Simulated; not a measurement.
# Run report: CdTe, phonon calculation (part 1 of 2)

CdTe (Fm-3m, 2 atoms in the cell), computed with DFT PBEsol, scalar-relativistic, plane waves, PAW, no spin polarisation.

It belongs to a series of runs on one base structure; here: electron-phonon coupling, resistivity and closed forms of Tc. Figures and captions count atoms from 1; the log counts them from 0 in places.

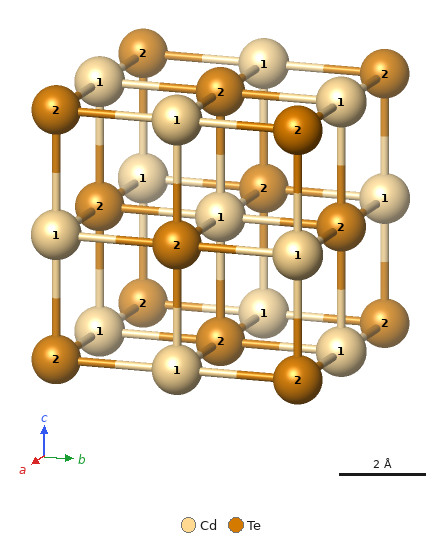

**Figure 1.** The structure (ball-and-stick view of the cell 4 times as large as that of the calculation, set on its symmetry axes, seen slightly off an axis; atoms are numbered from 1 in the order of the input). Near neighbours in the crystal (not all of them lie inside the picture): Cd has 6 Te at 3.00 Å; Te has 6 Cd at 3.00 Å.

The input:
```yaml
crystal:
  lattice:
    - [0.0, 2.9999035024, 2.9999035024]
    - [2.9999035024, 0.0, 2.9999035024]
    - [2.9999035024, 2.9999035024, 0.0]
  atoms:
    - { symbol: Cd, position: [0.5, 0.5, 0.5] }
    - { symbol: Te, position: [0.0, 0.0, 0.0] }
basis:
  ecutwfc: 420
  ecutrho_ratio: 4
kpoints:
  mp_grid: { grid: [10, 10, 10] }
hamiltonian:
  xc: pbesol
scf:
  occupations: { method: methfessel_paxton, width: 0.2 }
output: {}
phonons:
  supercell: [2, 2, 2]
  qpath:
    path:
      - [[0.0, 0.0, 0.0], [0.5, 0.0, 0.5], [0.625, 0.25, 0.625]]
      - [[0.375, 0.375, 0.75], [0.0, 0.0, 0.0], [0.5, 0.5, 0.5], [0.5, 0.25, 0.75], [0.5, 0.0, 0.5]]
    npoints: 6
  electrical_resistivity: { mesh: [20, 20, 20], temperatures: [50, 100, 200, 300, 500] }
  superconductivity: { mesh: [20, 20, 20], eliashberg_equations: false }
```

Hardware: 8 threads of Arm Neoverse V1, 24 GiB of memory available, shared host.

Command:
```bash
dft run input.yaml --threads 8 --pin off --max-ram 15360MiB --backend cpu --events-out ev --progress --plain --runs-dir out
```

What the program printed:
```
Engine: dft, aarch64-unknown-linux-gnu
Pseudopotentials: kind: paw
Pseudopotential: Cd, paw, valence charge 20, recommended cutoff 420 eV (normal), Cd.paw
Pseudopotential: Te, paw, valence charge 16, recommended cutoff 420 eV (normal), Te.paw
Functional definition: PBEsol
  exchange = pbesol_x
  correlation = pbesol_c
Crystal: 16 atoms, lattice volume = 431.958 Å³
Basis set: ecut = 420 eV, 8393 PW (Γ), exchange–correlation on 120×120×120 points (8 copies of the dense FFT grid, shifted against one another)
Bands: 176, of which v1, the nominal top of the filled ones, is band 144 counted from 1 (143 counted from 0)
Symmetry: 384 space group operations
k-points: 10 of 125
Non-local potential: Cd, projectors of the file, l = 0: 3, l = 1: 2, l = 2: 2, l = 3: 1
Non-local potential: Te, projectors of the file, l = 0: 2, l = 1: 2, l = 2: 2, l = 3: 2
PAW form: soft (Blöchl's): semilocal exchange-correlation on the pseudo side does not see the compensation charge
PAW frozen core: Cd, regenerated for the run's functional, and the local potential with it (the file was generated under x = pbe(κ = 0.804, μ = 0.2195149727645171), c = pbe(β = 0.06672455060314922))
PAW frozen core: Te, regenerated for the run's functional, and the local potential with it (the file was generated under x = pbe(κ = 0.804, μ = 0.2195149727645171), c = pbe(β = 0.06672455060314922))
PAW one-centre angular grid: Cd, 590 points (default); XC on 64 Gauss nodes
PAW one-centre angular grid: Te, 590 points (default); XC on 64 Gauss nodes
Initial density: handed on by an earlier stage of this run
Initial wavefunctions: those handed on with the density
Functional: x = pbesol(κ = 0.804, μ = 0.12345679012345678), c = pbesol(β = 0.046)
SCF iter   1: F=—  HF=-120688.821212 eV  |F-HF|=—  |Δ(HF+E_count)|=         —  Δρ=6.18e-8  dr2=1.03e-11  ethr=1.00e-12  ⟨swp⟩=3.0  Hψ=4411  notcnv=0  defer=7
preconditioner: auto → LDOS  [metal: Δε(μ)=0.063 eV  Ē_g=11.523 eV  σ=0.200 eV  W_gap=0.26  n_scr=112 (ndim 8)  ℏωp=21.4 eV  f_vac=0.016  D(μ)=7.70/eV (n_scr^D=50)  β→1.0]
SCF iter   2: F=-120688.821212 eV  HF=-120688.821212 eV  |F-HF|=2.91e-11  |Δ(HF+E_count)|=  1.46e-11  S|Δr|=    0.00e0  Δρ=1.99e-8  dr2=1.18e-12  ethr=1.00e-12  ⟨swp⟩=6.2  Hψ=4941  notcnv=0
SCF 1 converged in 2 iterations: F = -120688.821212 eV  dr2 = 1.18e-12
  greatest PAW one-centre occupation: 1.000 electrons in one spin orbital (limit 2), on the Cd atom at site 14 (counted from 0), in its partial waves of l = 0
Crystal: 2 atoms, lattice volume = 53.995 Å³
Basis set: ecut = 420 eV, 1067 PW (Γ), exchange–correlation on 60×60×60 points (8 copies of the dense FFT grid, shifted against one another)
Bands: 22, of which v1, the nominal top of the filled ones, is band 18 counted from 1 (17 counted from 0)
Symmetry: 48 space group operations
k-points: 47 of 1000
Initial density: read from a saved state, or passed on in memory by an earlier SCF of this step, an earlier step, the calling program or the single point that the run made first
Initial wavefunctions: pseudopotential atomic-orbital guess
iter 1 solved again at ethr=2.15e-8 eV; its pass at ethr=3.10e-3 eV (dr2=7.75e-6 eV) is discarded
SCF iter   1: F=—  HF=-15086.102651 eV  |F-HF|=—  |Δ(HF+E_count)|=         —  Δρ=3.43e-7  dr2=3.04e-11  ethr=2.15e-8  ⟨swp⟩=4.1  Hψ=7529  notcnv=0
eigensolver tolerance schedule: the retry pair's looser diagonalisation over-reported the residual by 255107.78 of it (diagonalisation noise at an unbounded share of the residual, at the tolerance the schedule requests for it); recorded, not acted on — ethr = c·dr2/N_el stays at c = 1.0e-1
preconditioner: auto → Kerker (q_TF=auto, 2.550 Å⁻¹)  [metal: Δε(μ)=0.063 eV  Ē_g=11.558 eV  σ=0.200 eV  W_gap=0.26  n_scr=14 (ndim 8)  ℏωp=21.4 eV  f_vac=0.016  D(μ)=0.96/eV (n_scr^D=0)]
SCF iter   2: F=-15086.102651 eV  HF=-15086.102651 eV  |F-HF|=1.46e-11  |Δ(HF+E_count)|=   7.15e-7  S|Δr|=    0.00e0  Δρ=2.15e-7  dr2=1.34e-11  ethr=1.00e-12  ⟨swp⟩=6.7  Hψ=4267  notcnv=0
SCF 2 converged in 2 iterations: F = -15086.102651 eV  dr2 = 1.34e-11
  greatest PAW one-centre occupation: 1.000 electrons in one spin orbital (limit 2), on the Cd atom at site 0 (counted from 0), in its partial waves of l = 0
phonons: the bands overlap, so this run is a metal and interpolates without the dipole-dipole term. If the crystal is really an insulator or semiconductor, its LO-TO splitting is missing
Symmetry: 8 space group operations
k-points: 18 of 125 (time reversal used)
iter 1 solved again at ethr=1.48e-9 eV; its pass at ethr=3.10e-3 eV (dr2=4.27e-6 eV) is discarded
SCF iter   1: F=—  HF=-120688.821200 eV  |F-HF|=—  |Δ(HF+E_count)|=         —  Δρ=3.41e-5  dr2=4.48e-6  ethr=1.48e-9  ⟨swp⟩=3.9  Hψ=13035  notcnv=0  defer=18
SCF iter   2: F=—  HF=-120688.821204 eV  |F-HF|=—  |Δ(HF+E_count)|=   4.25e-6  S|Δr|=    0.00e0  Δρ=2.45e-5  dr2=2.70e-6  ethr=1.48e-9  ⟨swp⟩=2.1  Hψ=5177  notcnv=0  defer=18
SCF iter   3: F=—  HF=-120688.821203 eV  |F-HF|=—  |Δ(HF+E_count)|=   1.01e-6  S|Δr|=    0.00e0  Δρ=4.30e-6  dr2=7.26e-8  ethr=9.39e-10  ⟨swp⟩=2.0  Hψ=4771  notcnv=0  defer=18
SCF iter   4: F=—  HF=-120688.821203 eV  |F-HF|=—  |Δ(HF+E_count)|=   8.95e-9  S|Δr|=    0.00e0  Δρ=1.16e-6  dr2=6.92e-9  ethr=2.52e-11  ⟨swp⟩=2.0  Hψ=4784  notcnv=0  defer=18
SCF iter   5: F=—  HF=-120688.821203 eV  |F-HF|=—  |Δ(HF+E_count)|=   1.47e-9  S|Δr|=    0.00e0  Δρ=3.02e-7  dr2=2.09e-10  ethr=2.40e-12  ⟨swp⟩=2.0  Hψ=5207  notcnv=0  defer=18
SCF iter   6: F=—  HF=-120688.821203 eV  |F-HF|=—  |Δ(HF+E_count)|=  1.60e-10  S|Δr|=    0.00e0  Δρ=7.62e-8  dr2=1.86e-11  ethr=1.00e-12  ⟨swp⟩=1.0  Hψ=2744  notcnv=0  defer=18
SCF iter   7: F=-120688.821203 eV  HF=-120688.821203 eV  |F-HF|=1.46e-11  |Δ(HF+E_count)|=  1.46e-11  S|Δr|=    0.00e0  Δρ=1.76e-8  dr2=4.50e-13  ethr=1.00e-12  ⟨swp⟩=5.8  Hψ=11953  notcnv=0
SCF 3 converged in 7 iterations: F = -120688.821203 eV  dr2 = 4.50e-13
  greatest PAW one-centre occupation: 1.000 electrons in one spin orbital (limit 2), on the Cd atom at site 8 (counted from 0), in its partial waves of l = 0
iter 1 solved again at ethr=1.66e-8 eV; its pass at ethr=3.10e-3 eV (dr2=4.78e-5 eV) is discarded
SCF iter   1: F=—  HF=-120688.820883 eV  |F-HF|=—  |Δ(HF+E_count)|=         —  Δρ=3.98e-5  dr2=4.56e-6  ethr=1.66e-8  ⟨swp⟩=3.0  Hψ=12255  notcnv=0  defer=18
SCF iter   2: F=—  HF=-120688.821204 eV  |F-HF|=—  |Δ(HF+E_count)|=   3.21e-4  S|Δr|=    0.00e0  Δρ=2.71e-5  dr2=4.35e-6  ethr=1.58e-9  ⟨swp⟩=2.6  Hψ=5341  notcnv=0  defer=18
SCF iter   3: F=—  HF=-120688.821203 eV  |F-HF|=—  |Δ(HF+E_count)|=   1.41e-6  S|Δr|=    0.00e0  Δρ=3.93e-6  dr2=8.23e-8  ethr=1.51e-9  ⟨swp⟩=2.1  Hψ=4853  notcnv=0  defer=18
SCF iter   4: F=—  HF=-120688.821203 eV  |F-HF|=—  |Δ(HF+E_count)|=   5.82e-9  S|Δr|=    0.00e0  Δρ=1.75e-6  dr2=2.32e-8  ethr=2.86e-11  ⟨swp⟩=2.2  Hψ=4795  notcnv=0  defer=18
SCF iter   5: F=—  HF=-120688.821203 eV  |F-HF|=—  |Δ(HF+E_count)|=   6.14e-9  S|Δr|=    0.00e0  Δρ=3.87e-7  dr2=2.22e-9  ethr=8.07e-12  ⟨swp⟩=2.0  Hψ=4772  notcnv=0  defer=18
SCF iter   6: F=—  HF=-120688.821203 eV  |F-HF|=—  |Δ(HF+E_count)|=  3.78e-10  S|Δr|=    0.00e0  Δρ=2.05e-7  dr2=2.92e-10  ethr=1.00e-12  ⟨swp⟩=2.0  Hψ=3171  notcnv=0  defer=18
SCF iter   7: F=—  HF=-120688.821203 eV  |F-HF|=—  |Δ(HF+E_count)|=  8.73e-11  S|Δr|=    0.00e0  Δρ=5.34e-8  dr2=1.83e-11  ethr=1.00e-12  ⟨swp⟩=1.0  Hψ=2744  notcnv=0  defer=18
SCF iter   8: F=-120688.821203 eV  HF=-120688.821203 eV  |F-HF|=1.46e-11  |Δ(HF+E_count)|=    0.00e0  S|Δr|=    0.00e0  Δρ=1.54e-8  dr2=6.12e-13  ethr=1.00e-12  ⟨swp⟩=6.0  Hψ=12039  notcnv=0
SCF 4 converged in 8 iterations: F = -120688.821203 eV  dr2 = 6.12e-13
Initial density: superposition of atomic densities (neutral atoms: chi_scale 0, normalization atom), corrected by the library's trained network
SCF iter   1: F=—  HF=-15086.106576 eV  |F-HF|=—  |Δ(HF+E_count)|=         —  Δρ=4.51e-3  dr2=1.16e-2  ethr=1.77e-3  ⟨swp⟩=5.2  Hψ=4412  notcnv=0
preconditioner: auto → LDOS  [metal: Δε(μ)=0.064 eV  Ē_g=11.523 eV  σ=0.200 eV  W_gap=0.26  n_scr=14 (ndim 8)  ℏωp=21.4 eV  f_vac=0.024  D(μ)=1.02/eV (n_scr^D=8)  β→1.0]
SCF iter   2: F=—  HF=-15086.105324 eV  |F-HF|=—  |Δ(HF+E_count)|=   1.25e-3  S|Δr|=    0.00e0  Δρ=4.37e-3  dr2=6.64e-3  ethr=3.23e-5  ⟨swp⟩=2.0  Hψ=2260  notcnv=0
preconditioner: auto → Kerker (q_TF=auto, 2.550 Å⁻¹)  [metal: Δε(μ)=0.061 eV  Ē_g=11.605 eV  σ=0.200 eV  W_gap=0.25  n_scr=14 (ndim 8)  ℏωp=21.4 eV  f_vac=0.016  D(μ)=0.95/eV (n_scr^D=0)  β→0.5]
SCF iter   3: F=—  HF=-15086.102686 eV  |F-HF|=—  |Δ(HF+E_count)|=   2.64e-3  S|Δr|=    0.00e0  Δρ=6.65e-4  dr2=3.52e-4  ethr=1.84e-5  ⟨swp⟩=2.0  Hψ=1832  notcnv=0
SCF iter   4: F=—  HF=-15086.102677 eV  |F-HF|=—  |Δ(HF+E_count)|=   9.46e-6  S|Δr|=    0.00e0  Δρ=1.68e-4  dr2=2.10e-5  ethr=9.78e-7  ⟨swp⟩=2.0  Hψ=1171  notcnv=0
SCF iter   5: F=—  HF=-15086.102663 eV  |F-HF|=—  |Δ(HF+E_count)|=   1.40e-5  S|Δr|=    0.00e0  Δρ=6.65e-5  dr2=3.05e-6  ethr=5.82e-8  ⟨swp⟩=2.0  Hψ=1461  notcnv=0
SCF iter   6: F=—  HF=-15086.102651 eV  |F-HF|=—  |Δ(HF+E_count)|=   1.15e-5  S|Δr|=    0.00e0  Δρ=1.48e-5  dr2=1.79e-7  ethr=8.48e-9  ⟨swp⟩=2.0  Hψ=1155  notcnv=0
SCF iter   7: F=—  HF=-15086.102651 eV  |F-HF|=—  |Δ(HF+E_count)|=   4.88e-8  S|Δr|=    0.00e0  Δρ=3.76e-6  dr2=4.84e-9  ethr=4.98e-10  ⟨swp⟩=2.0  Hψ=1689  notcnv=0
SCF iter   8: F=—  HF=-15086.102651 eV  |F-HF|=—  |Δ(HF+E_count)|=   2.66e-9  S|Δr|=    0.00e0  Δρ=5.87e-7  dr2=1.42e-10  ethr=1.34e-11  ⟨swp⟩=2.0  Hψ=1699  notcnv=0
SCF iter   9: F=-15086.102651 eV  HF=-15086.102651 eV  |F-HF|=1.82e-12  |Δ(HF+E_count)|=  7.82e-11  S|Δr|=    0.00e0  Δρ=6.97e-8  dr2=1.44e-12  ethr=1.00e-12  ⟨swp⟩=3.0  Hψ=2345  notcnv=0
SCF 5 converged in 9 iterations: F = -15086.102651 eV  dr2 = 1.44e-12
NSCF: frozen V_eff on 47 k-points
NSCF: frozen V_eff on 29 k-points
NSCF: frozen V_eff on 256 k-points
SCF converged after 2 iterations
Stability not checked: this state was not tested for a lower state beside it, because cold or Methfessel-Paxton smearing, or corrected tetrahedra, fill the levels in a way that the test cannot read (fill_not_monotonic; see scf.lower_state_search)
Free energy (F): -120688.821212 eV
Harris-Foulkes:  -120688.821212 eV  (|F-HF|=2.91e-11)
Internal energy: -120688.804167 eV  (E = F + TS)
E sigma→0 (E₀):  -120688.816950 eV
Entropy (-TS):   -0.017045 eV (-1.065 meV/atom)
Fermi energy:    10.808629 eV
--- Per-component energies (eV) ---
  E_band       = -5430.508192
  E_kinetic    = 5489.632762
  E_local      = -35742.980270  (includes V_loc(G=0)·N_el)
  E_nonlocal   = -2167.965959
  E_hartree    = 18480.194695
  E_xc         = -2391.907601
  E_vxc        = -2603.570056  (∫ρ·V_xc dr)
  E_paw        = -68792.295650  (= ΣΔE_a)
  E_vpaw       = -7366.012138  (= ΣTr[D̂ρ^β])
  E_aug_tail   = -0.001678  (compensation charges beyond the density's cutoff)
  E_ewald      = -35569.214666
  E_core_change = 5.734199  (= ΣΔE_core)
  E_smearing   = -0.017045  (= −TS)
  E_closure    = -0.000000  (closes the sum)
  Σ components = -120688.821212   (vs F -120688.821212, Δ=0.00e0)
--- Forces (eV/Å), atoms counted from 1 ---
  atom   1  Cd     0.00000000     0.00000000    -0.00000000
  atom   2  Te     0.00000000    -0.00000000    -0.00000000
  atom   3  Cd     0.00000000     0.00000000     0.00000000
  atom   4  Te     0.00000000    -0.00000000    -0.00000000
  atom   5  Cd     0.00000000     0.00000000    -0.00000000
  atom   6  Te     0.00000000    -0.00000000    -0.00000000
  atom   7  Cd     0.00000000     0.00000000     0.00000000
  atom   8  Te     0.00000000    -0.00000000    -0.00000000
  atom   9  Cd     0.00000000    -0.00000000    -0.00000000
  atom  10  Te     0.00000000    -0.00000000     0.00000000
  atom  11  Cd     0.00000000     0.00000000     0.00000000
  atom  12  Te     0.00000000     0.00000000    -0.00000000
  atom  13  Cd     0.00000000     0.00000000    -0.00000000
  atom  14  Te     0.00000000    -0.00000000     0.00000000
  atom  15  Cd     0.00000000    -0.00000000     0.00000000
  atom  16  Te     0.00000000     0.00000000    -0.00000000
  max |Σ_I F_I| component: 1.26e-27 eV/Å
--- Band table (eV; the first three rows and the last of 10) ---
```

Run time: the PBEsol phonon run behind this took 84 s (wall time) on 8 threads of Arm Neoverse V1. The machine was shared, so the time is rough. The program was a development build.
